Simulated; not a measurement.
Consider this structure.

```
CELL_PARAMETERS angstrom
3.77551 0.00404 0.02574
-1.88426 3.31106 0.00606
0.04323 0.03671 6.49937
ATOMIC_POSITIONS crystal
Zr 0.00000 0.00000 0.00000
Se 0.33355 0.66223 0.24161
Se 0.72729 0.34825 0.75103
```

What would you see if this were drawn?

Answer. The material is ZrSe2. The atoms as placed leave only P1. It is a distorted form of a primitive hexagonal structure, space group P-3m1 (No. 164) within 0.45 Å: cadmium iodide (CdI₂, 1T) type. The cell comprises 1 formula unit: 1 Zr, 2 Se. The polyhedra are ZrSe6 octahedra; they share edges. The Zr atoms are each bonded to six Se in a distorted octahedral arrangement at 2.61 to 2.86 Å. About every Se there are three Zr in a trigonal pyramidal arrangement at 2.61 to 2.86 Å. Not all metal-metal contacts are counted. The bonds build ZrSe2 layers parallel to (001).

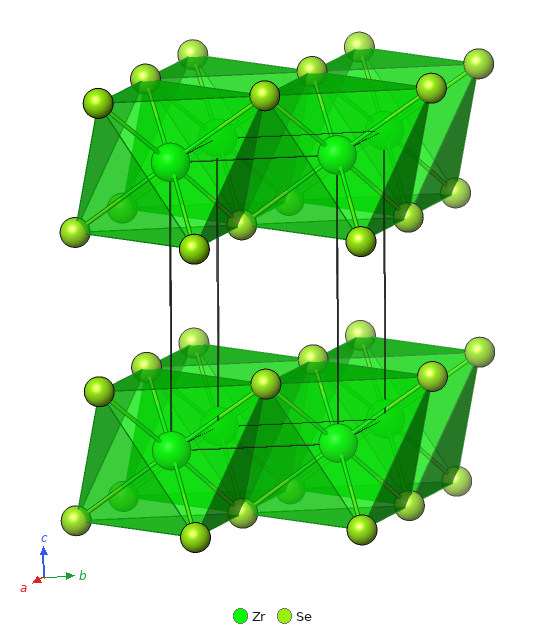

Shown here is a polyhedral view of the crystal, taken slightly off an axis. The outline marks the unit cell. Some atoms of the next cells are drawn as well.

It goes back to a structure type known for this compound. The cell was then strained or its atoms displaced on purpose. It was the input of a calculation with the program.

Cost: the r2SCAN single point behind this (3 atoms in its input) took 8.4 s (wall time) on 4 threads of AMD EPYC 9R45 (Zen 5), with a peak memory of 1 GiB. Command: `dft run input.yaml --threads 4 --pin off --max-ram 7168MiB --backend cpu --events-out ev --progress --plain --runs-dir out`. The host was shared, and the program was a development build.
